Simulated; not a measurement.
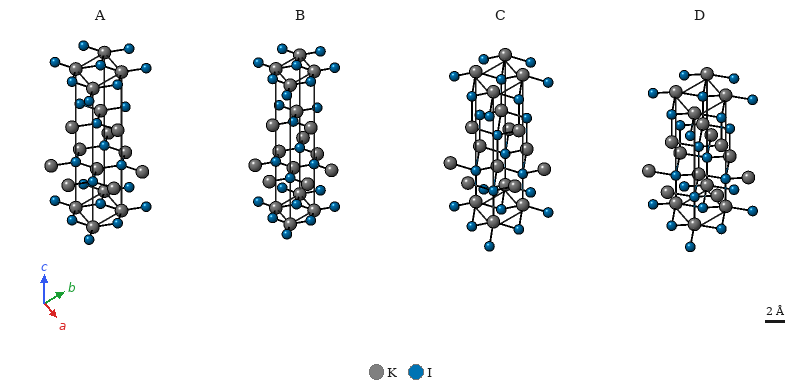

4 geometries from one relaxation of crystalline KI (built on the BN-160 type type), in shuffled order. A ball-and-stick model of the conventional cell (3 times the calculation's cell), seen from a free direction. Lengths and directions refer to the drawn axes.

Method: DFT, PBEsol, plane waves, PAW. Set-up: plane-wave cutoff 420 eV; k-point mesh 6 × 6 × 6; occupations fermi dirac; smearing width 0.03 eV; no spin polarisation; cell and atoms relaxed; force threshold 0.01 eV/Å; at most 120 steps.

Put them in the order of the run, from the start to the converged end.

B, A, C, D. They are steps 0, 4, 9, 21, at +2632 meV per atom, +407 meV per atom, +87.0 meV per atom relative to the last. Over 17 accepted moves (21 points after the start) the energy falls by 2632 meV per atom. Largest force component: 0.032 eV/Å at the start, 0.00047 eV/Å at the end. Pressure: 26.98 GPa at the start and 0.00 GPa at the end. The line search rejected the trial steps at points 11, 19 of the run, counted from 0. The SCF was repeated twice at an unchanged geometry on a basis and grid sized afresh for the cell, which shifted the energy by 14.6 meV per atom at most. The largest moves relative to the cell, 0.58 Å, are those of K and I atoms. Largest moves by element: I 0.58 Å, K 0.58 Å. The volume changes by +36.0 %, with a = b 4.239 → 5.525 Å (+30.4 %), c 17.141 → 13.719 Å (−20.0 %). Among the contacts that change: I–K 5.710 → 3.401 Å, I–K 2.447 → 3.399 Å. New bonds form: I–K (5.71 → 3.40 Å). Among the angles between lasting bonds that change: K–I–K 120.0° → 108.8°, I–K–I 120.0° → 108.8°. The space group stays R3m (No. 160). Cost: 37 s on 2 threads of AMD EPYC 7R13 Processor (Zen 3), on a shared host, peak memory 0.6 GiB.
